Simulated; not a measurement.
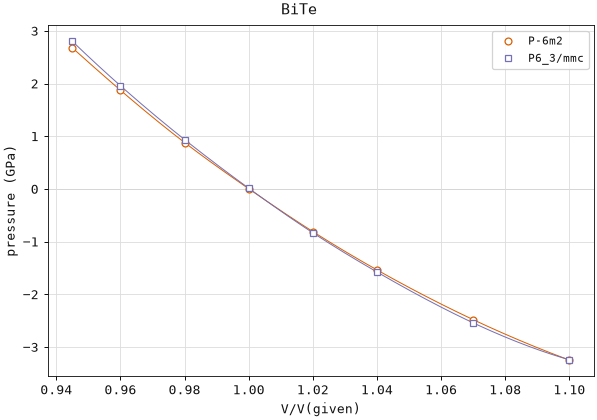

Plotted: pressure against V/V(given), with one curve for each structure, for BiTe.

Computed with an electronic-structure code: plane-wave density functional theory, PAW datasets, Gaussian smearing 0.05 eV: equation of state, the given cell scaled in volume with shape and atoms relaxed at each volume; third-order Birch-Murnaghan fit. Level: PBE, no spin polarisation.

| setting | value |
| --- | --- |
| PAW set | soft_2 |
| wave cutoff | 420 eV |
| symmetry use | detected |

Settings that differ: P-6m2: k mesh 10×10×8; P6_3/mmc: k mesh 8×8×6; V(given) differs: P-6m2 33.11 Å³/atom, P6_3/mmc 33.19 Å³/atom.

Give the values behind the plot as a table.

P-6m2:
| V/V(given) | pressure (GPa) |
| --- | --- |
| 0.945 | 2.679 |
| 0.960 | 1.875 |
| 0.980 | 0.882 |
| 1.000 | 0.005 |
| 1.020 | −0.808 |
| 1.040 | −1.535 |
| 1.070 | −2.479 |
| 1.100 | −3.246 |

P6_3/mmc:
| V/V(given) | pressure (GPa) |
| --- | --- |
| 0.945 | 2.803 |
| 0.960 | 1.960 |
| 0.980 | 0.938 |
| 1.000 | 0.015 |
| 1.020 | −0.831 |
| 1.040 | −1.575 |
| 1.070 | −2.540 |
| 1.100 | −3.241 |

Wall time of the runs with 2 to 4 atoms in the input, where recorded: PBE fixed-volume relaxation (14 runs), 13 to 22 s each; PBE single point (2 runs), 33 s each. They ran on 2 threads of Arm Neoverse V1 or Arm Neoverse V2. Each time covers all that its run computed. The hosts were shared with other jobs. The program was a development build.
